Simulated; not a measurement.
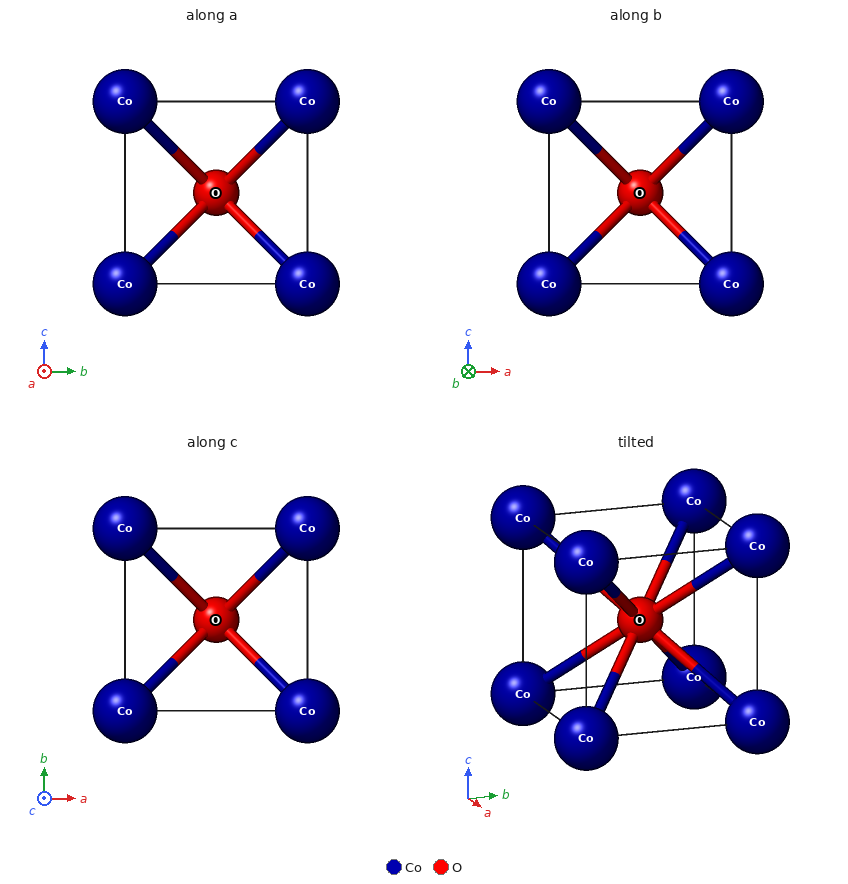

This ball-and-stick model is shown along the a axis, along the b axis, along the c axis and slightly off an axis. The wireframe shows the conventional unit cell.

Lattice parameters: a = 2.616 Å, b = 2.616 Å, c = 2.616 Å, α = 90.00°, β = 90.00°, γ = 90.00°.

Q: Write down what is shown as a table of Wyckoff sites.

A: Space group Pm-3m (No. 221).
```tsv
atom	site	x	y	z
Co	1a	0.0000	0.0000	0.0000
O	1b	0.5000	0.5000	0.5000
```

The model was built from a structure type filled with these elements by a generator (whether the compound takes this form wasn't checked). Earlier steps of the study may have refined or changed the cell and positions. The program was used for an electronic-structure calculation on it.

Run time: a run of the PBE single point behind this (4 atoms in its input) needed 21 s on one thread of Arm Neoverse V2, with a peak memory of 0.53 GiB. The host was shared with other jobs. The program was a development build.
